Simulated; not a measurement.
Run report: Ru, geometry relaxation

The run: geometry relaxation of Ru (Im-3m, 1 atom in the cell). Method and program: DFT, PBE, PAW with the program's default frozen-core files, scalar-relativistic, no spin polarisation.

The structure was built on a prototype by a generator; it need not be a known phase. It belongs to a series of runs on one base structure; here: cell relaxed at zero pressure. Figures and captions count atoms from 1; the log counts them from 0 in places.

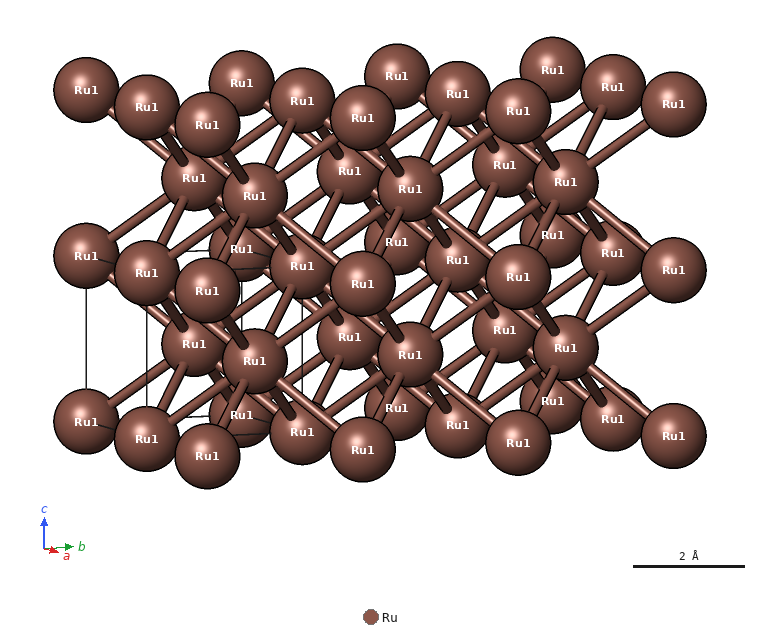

Figure 1. The input geometry (ball-and-stick view of the cell 2 times as large as that of the calculation, set on its symmetry axes, repeated 2 × 3 × 2, seen slightly off an axis; atoms are numbered from 1 in the order of the input).

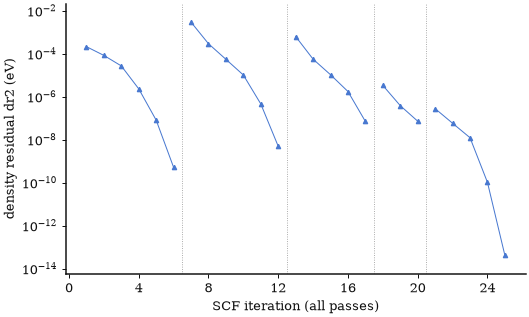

Figure 2. Convergence of the self-consistent field: density residual dr2 against the SCF iteration. The dotted lines part the SCF passes of the relaxation: geometry steps, rejected trials and re-solves on a re-selected basis. The 5 passes take 3 to 6 iterations each, 25 in all.

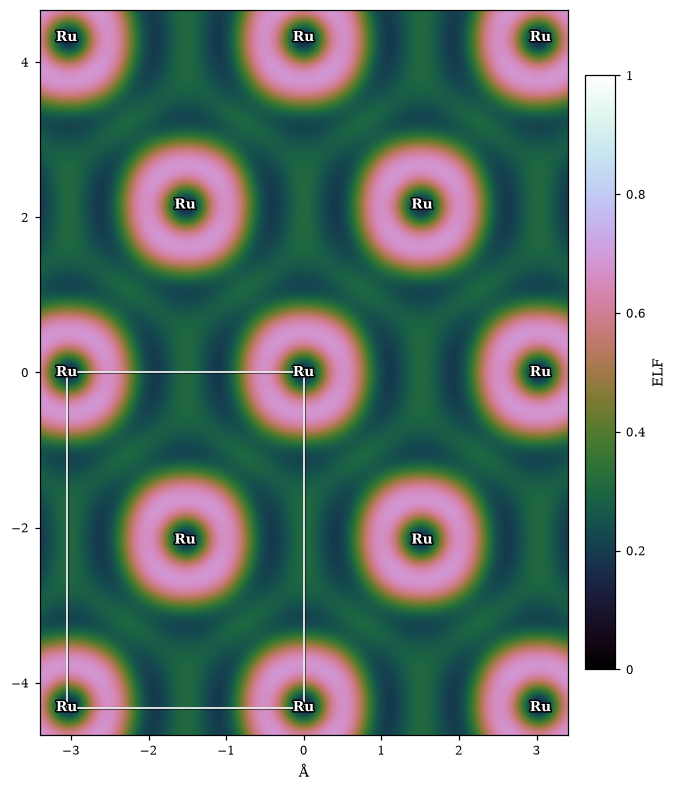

Figure 3. Electron localisation function on the (101) plane of the conventional cell. The section cuts through Ru sites. Ru–Ru (2.64 Å): the ELF is about 0.30 at the midpoint (no shared electron pair). The strong features right at Ru lie inside the PAW spheres (semicore, d or f shells) and say nothing about bonding. Core electrons are frozen (PAW), so the fields are smoothed inside the atomic spheres.

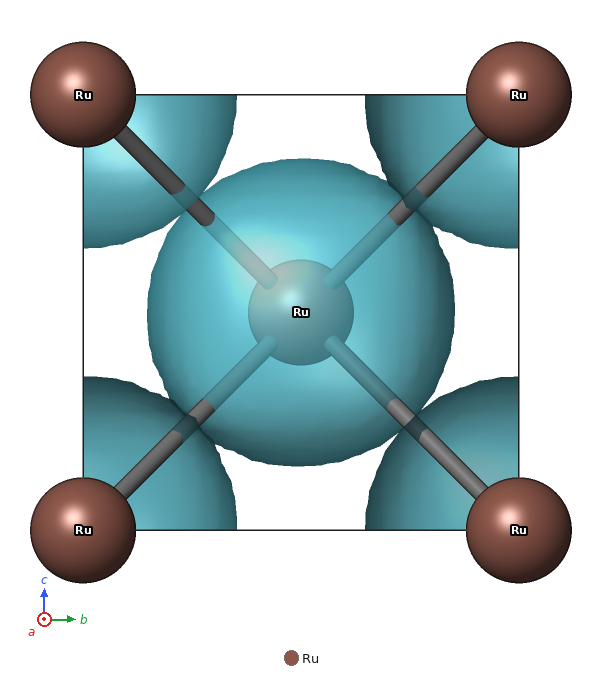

Figure 4. Isosurface of the valence electron density at 0.5 e/Å³ (cyan), seen along the a axis. Sticks mark near contacts. The outline is the cell set on symmetry axes. At this value the density breaks into separate islands; it holds about 80 % of the electrons treated as valence (semicore included). It is pinched off along the Ru–Ru (2.64 Å) contacts. On the grid the lowest density along these lines, outside the cores, is 0.41 e/Å³ (Ru–Ru, 2.64 Å).

The input that produced these results follows, with the program's output.

Input:
```yaml
crystal:
  lattice:
    - [-1.5098609582, 1.5098609582, 1.5098609582]
    - [1.5098609582, -1.5098609582, 1.5098609582]
    - [1.5098609582, 1.5098609582, -1.5098609582]
  atoms:
    - { symbol: Ru, position: [0.0, 0.0, 0.0] }
kpoints:
  mp_grid: { grid: [22, 22, 22] }
scf:
  occupations: { method: fermi_dirac, width: 0.05 }
hamiltonian:
  xc: pbe
  pseudopotentials: { kind: paw }
output:
  forces: true
  stress: true
  write_density: true
  write_potential: true
  elf: true
  volumetric_format: npy
relax:
  f_tol: 0.005
  max_steps: 40
  cell: {}
```

Command:
```bash
dft run input.yaml --threads 1 --pin off --max-ram 3584MiB --backend cpu --events-out ev --progress --plain --runs-dir out
```

What the program printed:
```
Engine: dft, aarch64-unknown-linux-gnu
Pseudopotentials: kind: paw
Pseudopotential: Ru, paw, valence charge 16, recommended cutoff 420 eV (normal), Ru.paw
Functional definition: PBE
  parameter kappa = 0.804
  parameter beta = 0.06672455060314922
  exchange = pbe_x(kappa = kappa, mu = beta*pi^2/3)
  correlation = pbe_c(beta = beta)
Crystal: 1 atoms, lattice volume = 13.768 Å³
Basis set: ecut = 420 eV, 249 PW (Γ), exchange–correlation on 36×36×36 points (8 copies of the dense FFT grid, shifted against one another)
Bands: 12, of which v1, the nominal top of the filled ones, is band 8 counted from 1 (7 counted from 0)
Symmetry: 48 space group operations
Space group: Im-3m (ITA 229), of the structure as read, at distance tolerance 2.4e-5 Å
k-points: 328 of 10648
Non-local potential: Ru, projectors of the file, l = 0: 3, l = 1: 2, l = 2: 2, l = 3: 1
PAW form: soft (Blöchl's): semilocal exchange-correlation on the pseudo side does not see the compensation charge
PAW one-centre angular grid: Ru, 590 points (default); XC on 64 Gauss nodes
Initial density: superposition of atomic densities (neutral atoms: chi_scale 0, normalization atom), corrected by the library's trained network
Initial wavefunctions: pseudopotential atomic-orbital guess
Functional: x = pbe(κ = 0.804, μ = 0.2195149727645171), c = pbe(β = 0.06672455060314922)
SCF iter   1: F=—  HF=-5878.055171 eV  |F-HF|=—  |Δ(HF+E_count)|=         —  Δρ=3.10e-3  dr2=2.13e-4  ethr=1.77e-3  ⟨swp⟩=5.2  Hψ=21848  notcnv=0
preconditioner: auto → none  [metal: Δε(μ)=0.000 eV  Ē_g=11.192 eV  σ=0.050 eV  W_gap=0.00  n_scr=0 (ndim 8)  ℏωp=28.3 eV  f_vac=0.000  D(μ)=1.92/eV (n_scr^D=18)]
SCF iter   2: F=—  HF=-5878.055020 eV  |F-HF|=—  |Δ(HF+E_count)|=   1.51e-4  Δρ=1.68e-3  dr2=8.34e-5  ethr=1.33e-6  ⟨swp⟩=2.0  Hψ=9116  notcnv=0
SCF iter   3: F=—  HF=-5878.055155 eV  |F-HF|=—  |Δ(HF+E_count)|=   1.34e-4  Δρ=6.05e-4  dr2=2.70e-5  ethr=5.21e-7  ⟨swp⟩=2.5  Hψ=6200  notcnv=0
SCF iter   4: F=—  HF=-5878.055158 eV  |F-HF|=—  |Δ(HF+E_count)|=   3.26e-6  Δρ=1.35e-4  dr2=2.32e-6  ethr=1.69e-7  ⟨swp⟩=2.4  Hψ=5759  notcnv=0
iter 5 did not close the SCF: its close was put off for the readings that it lacked (scf_convergence_deferred on its scf_iter line)
SCF iter   5: F=-5878.055157 eV  HF=-5878.055157 eV  |F-HF|=4.65e-8  |Δ(HF+E_count)|=   6.88e-7  Δρ=2.73e-5  dr2=8.08e-8  ethr=1.45e-8  ⟨swp⟩=2.4  Hψ=5385  notcnv=0
SCF iter   6: F=-5878.055157 eV  HF=-5878.055157 eV  |F-HF|=2.62e-10  |Δ(HF+E_count)|=   1.89e-8  Δρ=2.19e-6  dr2=5.13e-10  ethr=5.05e-10  ⟨swp⟩=5.1  Hψ=21485  notcnv=0
SCF 1 converged in 6 iterations: F = -5878.055157 eV  dr2 = 5.13e-10
  greatest PAW one-centre occupation: 0.998 electrons in one spin orbital (limit 2), on the Ru atom at site 0 (counted from 0), in its partial waves of l = 0
relax step   1: F+E_penalty+E_count = -5878.05515707 eV  Δ(F+E_penalty+E_count) = +0.000e0 eV  max|allowed force component| = 0.000e0 eV/Å  Δτ_max = 0.0000 Å  P = +10.061 GPa  Ω = 13.768 Å³  (6 SCF iters, dr2 threshold 1.00e-7 eV, accepted)
Crystal: 1 atoms, lattice volume = 14.686 Å³
Basis set: ecut = 420 eV, 321 PW (Γ), exchange–correlation on 36×36×36 points (8 copies of the dense FFT grid, shifted against one another)
Initial density: handed on by an earlier stage of this run
Initial wavefunctions: those handed on with the density
iter 1 solved again at ethr=1.81e-5 eV; its pass at ethr=3.10e-3 eV (dr2=2.90e-3 eV) is discarded
SCF iter   1: F=—  HF=-5878.057660 eV  |F-HF|=—  |Δ(HF+E_count)|=         —  Δρ=4.82e-3  dr2=2.94e-3  ethr=1.81e-5  ⟨swp⟩=2.0  Hψ=28917  notcnv=0
preconditioner: auto → none  [metal: Δε(μ)=0.002 eV  Ē_g=10.561 eV  σ=0.050 eV  W_gap=0.01  n_scr=0 (ndim 8)  ℏωp=27.4 eV  f_vac=0.000  D(μ)=2.14/eV (n_scr^D=42)]
SCF iter   2: F=—  HF=-5878.057119 eV  |F-HF|=—  |Δ(HF+E_count)|=   5.41e-4  Δρ=2.30e-3  dr2=2.92e-4  ethr=1.81e-5  ⟨swp⟩=2.2  Hψ=5789  notcnv=0
SCF iter   3: F=—  HF=-5878.057106 eV  |F-HF|=—  |Δ(HF+E_count)|=   1.31e-5  Δρ=9.68e-4  dr2=5.49e-5  ethr=1.82e-6  ⟨swp⟩=2.7  Hψ=6817  notcnv=0
SCF iter   4: F=—  HF=-5878.057115 eV  |F-HF|=—  |Δ(HF+E_count)|=   8.99e-6  Δρ=4.23e-4  dr2=1.02e-5  ethr=3.43e-7  ⟨swp⟩=1.0  Hψ=3936  notcnv=0
SCF iter   5: F=—  HF=-5878.057117 eV  |F-HF|=—  |Δ(HF+E_count)|=   2.20e-6  Δρ=9.05e-5  dr2=4.60e-7  ethr=6.35e-8  ⟨swp⟩=1.0  Hψ=3942  notcnv=0
SCF iter   6: F=-5878.057117 eV  HF=-5878.057117 eV  |F-HF|=1.90e-9  |Δ(HF+E_count)|=   1.40e-7  Δρ=9.51e-6  dr2=4.92e-9  ethr=6.25e-10  ⟨swp⟩=6.9  Hψ=19781  notcnv=0
SCF 2 converged in 6 iterations: F = -5878.057117 eV  dr2 = 4.92e-9
relax step   2: F+E_penalty+E_count = -5878.05711709 eV  Δ(F+E_penalty+E_count) = -1.960e-3 eV  max|allowed force component| = 0.000e0 eV/Å  Δτ_max = 0.0000 Å  P = -8.094 GPa  Ω = 14.686 Å³  energy of the carried Pulay correction = -4.362e-4 eV  (6 SCF iters, dr2 threshold 1.00e-7 eV, accepted)
Crystal: 1 atoms, lattice volume = 14.262 Å³
iter 1 solved again at ethr=4.82e-6 eV; its pass at ethr=3.10e-3 eV (dr2=7.71e-4 eV) is discarded
SCF iter   1: F=—  HF=-5878.069168 eV  |F-HF|=—  |Δ(HF+E_count)|=         —  Δρ=2.26e-3  dr2=6.32e-4  ethr=4.82e-6  ⟨swp⟩=2.0  Hψ=27258  notcnv=0
preconditioner: auto → none  [metal: Δε(μ)=0.012 eV  Ē_g=10.838 eV  σ=0.050 eV  W_gap=0.06  n_scr=0 (ndim 8)  ℏωp=27.8 eV  f_vac=0.000  D(μ)=2.03/eV (n_scr^D=42)]
SCF iter   2: F=—  HF=-5878.069036 eV  |F-HF|=—  |Δ(HF+E_count)|=   1.32e-4  Δρ=1.04e-3  dr2=5.58e-5  ethr=3.95e-6  ⟨swp⟩=2.2  Hψ=5455  notcnv=0
SCF iter   3: F=—  HF=-5878.069029 eV  |F-HF|=—  |Δ(HF+E_count)|=   6.81e-6  Δρ=4.39e-4  dr2=1.05e-5  ethr=3.49e-7  ⟨swp⟩=2.7  Hψ=6807  notcnv=0
SCF iter   4: F=—  HF=-5878.069031 eV  |F-HF|=—  |Δ(HF+E_count)|=   1.90e-6  Δρ=1.82e-4  dr2=1.74e-6  ethr=6.56e-8  ⟨swp⟩=1.0  Hψ=3936  notcnv=0
SCF iter   5: F=-5878.069032 eV  HF=-5878.069032 eV  |F-HF|=1.42e-8  |Δ(HF+E_count)|=   3.48e-7  Δρ=3.66e-5  dr2=7.03e-8  ethr=6.25e-10  ⟨swp⟩=6.0  Hψ=21421  notcnv=0
SCF 3 converged in 5 iterations: F = -5878.069032 eV  dr2 = 7.03e-8
relax step   3: F+E_penalty+E_count = -5878.06903163 eV  Δ(F+E_penalty+E_count) = -1.191e-2 eV  max|allowed force component| = 0.000e0 eV/Å  Δτ_max = 0.0000 Å  P = -0.548 GPa  Ω = 14.262 Å³  energy of the carried Pulay correction = -2.383e-4 eV  (5 SCF iters, dr2 threshold 1.00e-7 eV, accepted)
Crystal: 1 atoms, lattice volume = 14.233 Å³
iter 1 solved again at ethr=1.86e-8 eV; its pass at ethr=3.10e-3 eV (dr2=2.98e-6 eV) is discarded
SCF iter   1: F=—  HF=-5878.069097 eV  |F-HF|=—  |Δ(HF+E_count)|=         —  Δρ=1.77e-4  dr2=3.35e-6  ethr=1.86e-8  ⟨swp⟩=2.0  Hψ=26121  notcnv=0
preconditioner: auto → none  [metal: Δε(μ)=0.012 eV  Ē_g=10.859 eV  σ=0.050 eV  W_gap=0.06  n_scr=0 (ndim 8)  ℏωp=27.8 eV  f_vac=0.000  D(μ)=2.03/eV (n_scr^D=42)]
SCF iter   2: F=—  HF=-5878.069093 eV  |F-HF|=—  |Δ(HF+E_count)|=   3.69e-6  Δρ=8.84e-5  dr2=3.82e-7  ethr=1.86e-8  ⟨swp⟩=2.2  Hψ=5430  notcnv=0
SCF iter   3: F=-5878.069093 eV  HF=-5878.069093 eV  |F-HF|=1.33e-8  |Δ(HF+E_count)|=   1.23e-8  Δρ=3.54e-5  dr2=7.23e-8  ethr=6.25e-10  ⟨swp⟩=7.0  Hψ=20071  notcnv=0
SCF 4 converged in 3 iterations: F = -5878.069093 eV  dr2 = 7.23e-8
relax step   4: F+E_penalty+E_count = -5878.06909330 eV  Δ(F+E_penalty+E_count) = -6.167e-5 eV  max|allowed force component| = 0.000e0 eV/Å  Δτ_max = 0.0000 Å  P = +0.006 GPa  Ω = 14.233 Å³  energy of the carried Pulay correction = -2.248e-4 eV  (3 SCF iters, dr2 threshold 1.00e-7 eV, accepted)
Initial wavefunctions: pseudopotential atomic-orbital guess (no wavefunctions were taken with the density)
iter 1 solved again at ethr=1.16e-7 eV; its pass at ethr=3.10e-3 eV (dr2=1.86e-5 eV) is discarded
SCF iter   1: F=—  HF=-5878.069286 eV  |F-HF|=—  |Δ(HF+E_count)|=         —  Δρ=1.38e-4  dr2=2.77e-7  ethr=1.16e-7  ⟨swp⟩=3.1  Hψ=33585  notcnv=0
SCF iter   2: F=—  HF=-5878.069285 eV  |F-HF|=—  |Δ(HF+E_count)|=   1.48e-6  Δρ=6.85e-5  dr2=5.80e-8  ethr=1.73e-9  ⟨swp⟩=2.7  Hψ=6471  notcnv=0
SCF iter   3: F=—  HF=-5878.069285 eV  |F-HF|=—  |Δ(HF+E_count)|=   5.70e-7  Δρ=1.68e-5  dr2=1.23e-8  ethr=3.62e-10  ⟨swp⟩=2.4  Hψ=5312  notcnv=0
SCF iter   4: F=—  HF=-5878.069285 eV  |F-HF|=—  |Δ(HF+E_count)|=   2.65e-8  Δρ=1.49e-6  dr2=1.03e-10  ethr=7.71e-11  ⟨swp⟩=2.8  Hψ=6490  notcnv=0
SCF iter   5: F=-5878.069285 eV  HF=-5878.069285 eV  |F-HF|=9.09e-13  |Δ(HF+E_count)|=  9.09e-13  Δρ=5.36e-8  dr2=4.11e-14  ethr=1.00e-12  ⟨swp⟩=5.0  Hψ=15793  notcnv=0
SCF 5 converged in 5 iterations: F = -5878.069285 eV  dr2 = 4.11e-14
relax step   5: F+E_penalty+E_count = -5878.06928522 eV  Δ(F+E_penalty+E_count) = -1.919e-4 eV  max|allowed force component| = 0.000e0 eV/Å  Δτ_max = 0.0000 Å  P = -0.017 GPa  Ω = 14.233 Å³  stress off target by 1.70e-2 GPa  SCF on the basis re-selected at this cell (its energy is not comparable with the rows above)  (5 SCF iters)
basis re-selected at this cell: Δ(F+E_penalty+E_count) = -1.919e-4 eV, ΔP = -0.023 GPa vs the last step (what re-selecting the basis moved, of the pressure what is left beyond the Pulay correction that the steps carried, after the strain that the cell walked since its last selection, with what the two solves' SCF thresholds leave and, on support functions, any second-order correction that the steps lacked; it is no measure of the basis error at this ecutwfc). This SCF's stress stands 1.70e-2 GPa from its target on what of the cell is left free (relax.cell.stress_tol is 5.00e-2 GPa) and its largest allowed force component is 0.00e0 eV/Å (relax.f_tol is 5.00e-3 eV/Å): within both
SCF converged after 5 iterations
Free energy (F): -5878.069285 eV
Harris-Foulkes:  -5878.069285 eV  (|F-HF|=9.09e-13)
Internal energy: -5878.052644 eV  (E = F + TS)
E sigma→0 (E₀):  -5878.060964 eV
Entropy (-TS):   -0.016642 eV (-16.642 meV/atom)
Fermi energy:    22.364669 eV
--- Per-component energies (eV) ---
  E_band       = -70.188305
  E_kinetic    = 513.559336
  E_local      = -1308.417948  (includes V_loc(G=0)·N_el)
  E_nonlocal   = 344.037017
  E_hartree    = 420.567497
  E_xc         = -189.963753
  E_vxc        = -238.428536  (∫ρ·V_xc dr)
  E_paw        = -3461.031247  (= ΣΔE_a)
  E_vpaw       = -222.072983  (= ΣTr[D̂ρ^β])
  E_aug_tail   = -0.000187  (compensation charges beyond the density's cutoff)
  E_ewald      = -2196.803358
  E_smearing   = -0.016642  (= −TS)
  E_closure    = -0.000000  (closes the sum)
  Σ components = -5878.069285   (vs F -5878.069285, Δ=0.00e0)
--- Forces (eV/Å), atoms counted from 1 ---
  atom   1  Ru    -0.00000000    -0.00000000     0.00000000
  max |Σ_I F_I| component: 9.86e-32 eV/Å
--- Stress (GPa, compression-positive) ---
       -0.016966      -0.000000       0.000000
        0.000000      -0.016966      -0.000000
        0.000000      -0.000000      -0.016966
  P = ⅓ Tr σ = -0.0170 GPa (-0.170 kbar)
--- Band table (eV; the first three rows and the last of 328) ---
  k-point 0: bands = ["-50.7225", "-20.1757", "-20.1757", "-20.1757", "14.4920", "19.6192", "19.6192", "19.6192", "22.2647", "22.2647", "39.2413", "39.2413"]
  k-point 1: bands = ["-50.7193", "-20.1952", "-20.1819", "-20.1756", "14.5815", "19.5782", "19.6171", "19.6954", "22.2095", "22.2671", "39.2942", "39.3413"]
  k-point 2: bands = ["-50.7098", "-20.2523", "-20.2004", "-20.1758", "14.8421", "19.4606", "19.6062", "19.9216", "22.0694", "22.2756", "39.4104", "39.5727"]
  k-point 327: bands = ["-50.4441", "-20.8329", "-20.8329", "-20.8329", "16.2617", "16.2617", "24.1104", "24.1104", "24.1104", "31.5547", "31.5547", "31.5547"]
--- Relaxed structure (4 steps of the walk, 4 accepted, 1 SCFs on fresh bases) ---
  F+E_penalty+E_count = -5878.06928522 eV   max|allowed force component| = 0.000e0 eV/Å   (the final SCF, on the basis selected at the relaxed cell)
  cell:  # Å, volume = 14.2335 Å³
    - [-1.5266887508611537, 1.5266887508611537, 1.5266887508611537]
    - [1.5266887508611537, -1.5266887508611537, 1.5266887508611537]
    - [1.5266887508611537, 1.5266887508611537, -1.5266887508611537]
  atoms:
    - { symbol: Ru, position: [0.0, 0.0, 0.0] }
```

File rho_z.tsv:
```
# z_ang	rho[e/angstrom^3]
# format = dft-planar-average/11
# lattice	-1.526688751	1.526688751	1.526688751
# lattice	1.526688751	-1.526688751	1.526688751
# lattice	1.526688751	1.526688751	-1.526688751
# sites	1
# site	44	0.000000000	0.000000000	0.000000000
0.000000	2.124364e0
0.146906	2.054756e0
0.293811	1.852569e0
0.440717	1.544270e0
0.587623	1.185933e0
0.734528	8.500967e-1
0.881434	5.939085e-1
1.028340	4.375721e-1
1.175246	3.638985e-1
1.322151	3.435924e-1
1.469057	3.638985e-1
1.615963	4.375721e-1
1.762868	5.939085e-1
1.909774	8.500967e-1
2.056680	1.185933e0
2.203585	1.544270e0
2.350491	1.852569e0
2.497397	2.054756e0
```

File v_z.tsv:
```
# z_ang	v_es[eV]	v_tot[eV]
# format = dft-planar-average/11
# xc	pbe
# density_cutoff_ev	1680
# datasets	Ru=:simpson_from_first_knot:soft
# lattice	-1.526688751	1.526688751	1.526688751
# lattice	1.526688751	-1.526688751	1.526688751
# lattice	1.526688751	1.526688751	-1.526688751
# sites	1
# site	44	0.000000000	0.000000000	0.000000000
0.000000	-5.051785e0	-2.112614e1
0.146906	-4.190295e0	-2.014116e1
0.293811	-1.726566e0	-1.730362e1
0.440717	2.010972e0	-1.294972e1
0.587623	6.538255e0	-7.613599e0
0.734528	1.124638e1	-1.998783e0
0.881434	1.544721e1	3.077230e0
1.028340	1.853180e1	6.872021e0
1.175246	2.021671e1	9.017048e0
1.322151	2.069877e1	9.660295e0
1.469057	2.021671e1	9.017048e0
1.615963	1.853180e1	6.872021e0
1.762868	1.544721e1	3.077230e0
1.909774	1.124638e1	-1.998783e0
2.056680	6.538255e0	-7.613599e0
2.203585	2.010972e0	-1.294972e1
2.350491	-1.726566e0	-1.730362e1
2.497397	-4.190295e0	-2.014116e1
```

Trajectory as extended XYZ (Å, eV, eV/Å), 5 frames, from step=1 to step=5:
```
1
Lattice="-1.5099 1.5099 1.5099 1.5099 -1.5099 1.5099 1.5099 1.5099 -1.5099" Properties=species:S:1:pos:R:3:forces:R:3 step=1 energy=-5878.05516 pressure_GPa=10.06
Ru    0.0000    0.0000    0.0000    0.0000   0.0000   0.0000
1
Lattice="-1.5427 1.5427 1.5427 1.5427 -1.5427 1.5427 1.5427 1.5427 -1.5427" Properties=species:S:1:pos:R:3:forces:R:3 step=2 energy=-5878.05712 pressure_GPa=-8.09
Ru    0.0000    0.0000    0.0000    0.0000   0.0000   0.0000
1
Lattice="-1.5277 1.5277 1.5277 1.5277 -1.5277 1.5277 1.5277 1.5277 -1.5277" Properties=species:S:1:pos:R:3:forces:R:3 step=3 energy=-5878.06903 pressure_GPa=-0.55
Ru    0.0000    0.0000    0.0000    0.0000   0.0000   0.0000
1
Lattice="-1.5267 1.5267 1.5267 1.5267 -1.5267 1.5267 1.5267 1.5267 -1.5267" Properties=species:S:1:pos:R:3:forces:R:3 step=4 energy=-5878.06909 pressure_GPa=0.01
Ru    0.0000    0.0000    0.0000    0.0000   0.0000   0.0000
1
Lattice="-1.5267 1.5267 1.5267 1.5267 -1.5267 1.5267 1.5267 1.5267 -1.5267" Properties=species:S:1:pos:R:3:forces:R:3 step=5 energy=-5878.06928 pressure_GPa=-0.02
Ru    0.0000    0.0000    0.0000    0.0000   0.0000   0.0000
```

Results in brief:

```json
{"quantity": "outcome", "value": "converged"}
{"quantity": "space group (tolerance 0.01 Å)", "value": "Im-3m (229)"}
{"quantity": "electrons treated", "value": "16"}
{"quantity": "free energy", "value": "−5878.0693 eV"}
{"quantity": "Fermi energy", "value": "22.365 eV"}
{"quantity": "pressure", "value": "−0.02 GPa"}
{"quantity": "final volume", "value": "14.23 Å³"}
{"quantity": "largest force (length of the vector) at the end", "value": "under 0.001 eV/Å"}
{"quantity": "final cell", "value": "a = 2.644 Å, b = 2.644 Å, c = 2.644 Å, α = 109.47°, β = 109.47°, γ = 109.47°"}
{"quantity": "hardware", "value": "1 thread of Arm Neoverse V1, 24 GiB of memory available, shared host"}
{"quantity": "wall time", "value": "17 s"}
{"quantity": "peak memory", "value": "0.35 GiB"}
```
